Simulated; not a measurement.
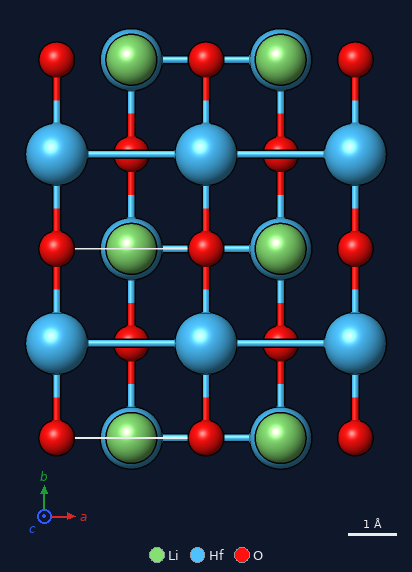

Starting structure of a crystal of Li₂HfO₃ (built on the Ca2CuO3-71 type type). The picture is a ball-and-stick view of the conventional cell (2 times the calculation's cell), repeated 2 × 2 × 1 with one cell outlined, seen along the c axis. Lengths and directions refer to the drawn axes.

Theory: DFT, r2SCAN+rVV10, plane waves, PAW.

Input
```yaml
crystal:
  lattice:
    - [-1.5757477581, 1.995901695, 6.0131176204]
    - [1.5757477581, -1.995901695, 6.0131176204]
    - [1.5757477581, 1.995901695, -6.0131176204]
  atoms:
    - { symbol: Li, position: [0.8183016538, 0.3183016538, 0.5] }
    - { symbol: Li, position: [0.1816983462, 0.6816983462, 0.5] }
    - { symbol: Hf, position: [0.5, 0.0, 0.5] }
    - { symbol: O, position: [0.0, 0.0, 0.0] }
    - { symbol: O, position: [0.3352640321, 0.8352640321, 0.5] }
    - { symbol: O, position: [0.6647359679, 0.1647359679, 0.5] }
kpoints:
  mp_grid: { grid: [10, 10, 10] }
hamiltonian:
  xc: r2scan
  dispersion: rvv10
scf:
  occupations: { method: fermi_dirac, width: 0.03 }
relax:
  f_tol: 0.01
  cell: {}
  max_steps: 120
```

Run as
```bash
dft run input.yaml --threads 2 --pin off --max-ram 2211MiB --backend cpu --events-out ev --progress --plain --runs-dir out
```

Q: What does the optimiser find from here?

A: Over 5 accepted moves (6 points after the start) the energy falls by 0.2 meV per atom. The largest force component goes from 0.051 to 0.00037 eV/Å. Pressure: −0.29 GPa at the start and 0.01 GPa at the end. The SCF was repeated once at an unchanged geometry on a basis and grid sized afresh for the cell, which shifted the energy by less than 0.05 meV per atom at most. The largest moves relative to the cell, 0.011 Å, are those of Li1 and Li2. Li2 goes along +c. Largest moves by element: Li 0.011 Å, O 0.002 Å. Hf stays in place. Cell: a 3.151 → 3.136 Å (−0.5 %), b 3.992 → 3.984 Å (−0.2 %), c 12.026 → 12.053 Å (+0.2 %). Volume −0.5 %. Some distances before and after: Hf3–Hf3 3.151 → 3.136 Å, Li1–O6 1.847 → 1.841 Å, Hf3–O4 1.996 → 1.992 Å. The space group stays Immm (No. 71).

Final geometry:

```
Li Hf O
1.0
    -1.56799    1.99175    6.02674
     1.56799   -1.99175    6.02674
     1.56799    1.99175   -6.02674
Li Hf O
2 1 3
Direct
  0.81737 0.31737 0.50000
  0.18263 0.68263 0.50000
  0.50000 0.00000 0.50000
  0.00000 0.00000 0.00000
  0.33540 0.83540 0.50000
  0.66460 0.16460 0.50000
```

Timing: the r2SCAN+rVV10 relaxation behind this (6 atoms in its input) needed 3.2 min of wall time on 2 threads of Intel Xeon at 2.7 GHz, with a peak memory of 0.96 GiB. The host was shared, so the time is rough. The program was a development build.
